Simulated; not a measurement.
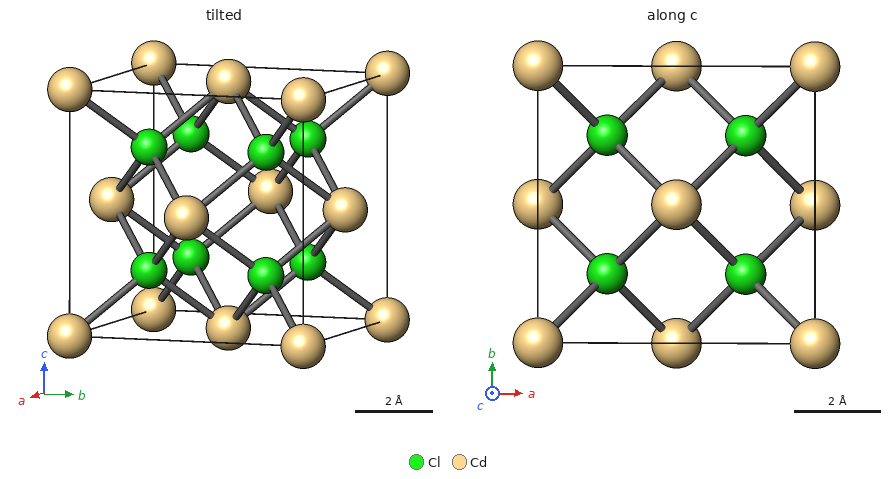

View slightly off an axis and along the c axis, drawn as a ball-and-stick model. The frame is the drawn cell (a repeat of the simulation cell); atoms at its boundary are shown with their periodic copies.

CdCl$_{2}$, a = 6.512 Å, b = 6.512 Å, c = 6.512 Å, α = 90.19°, β = 90.19°, γ = 90.19°. Strictly the space group is R-3m (No. 166, within 0.01 Å). It is a distorted form of a face-centred cubic structure, space group Fm-3m (No. 225) within 0.25 Å: fluorite (CaF₂ type). The model was built from a structure type filled with these elements by a generator (whether the compound takes this form wasn't checked). The cell was then strained or its atoms displaced on purpose. It went into a calculation with the program.

This one geometry was computed with an electronic-structure code (DFT, plane waves, PAW) at three levels of theory: r2SCAN, HSE06 and PBE. It was relaxed with r2SCAN and then strained.

### Which level gives the highest pressure at this volume, and what does that say about its equilibrium volume?

Highest: PBE (1.9 GPa), which points to the largest equilibrium volume. Lowest, with the smallest volume: r2SCAN (0.3 GPa) and HSE06 (0.5 GPa). Levels within 0.5 GPa of each other can't be told apart.

### How does the band gap change with the level of theory?

PBE: a gap of 1.56 eV, indirect; r2SCAN: a gap of 2.22 eV, indirect; HSE06: a gap of 2.90 eV, indirect.

### Collect the results in a table.

| level | cutoff (eV) | k-mesh of the run's cell | gap (eV) | pressure (GPa) |
| --- | --- | --- | --- | --- |
| r2SCAN | 500 | 8×8×8 | 2.22 | 0.3 |
| HSE06 | 420 | 6×6×6 | 2.90 | 0.5 |
| PBE | 420 | 8×8×8 | 1.56 | 1.9 |

Gaps are taken on the k-mesh or band path of each run.

Wall-clock times with 3 atoms in the input: PBE single point, 1.9 s; r2SCAN single point, 4.4 s; HSE06 single point, 55 s. They ran on 4 threads of Arm Neoverse V1. Launch command: `dft run input.yaml --threads 4 --pin off --max-ram 4608MiB --backend cpu --events-out ev --progress --plain --runs-dir out`. Each time covers all that its run computed. The hosts were shared, so the times are rough. The program was a development build.
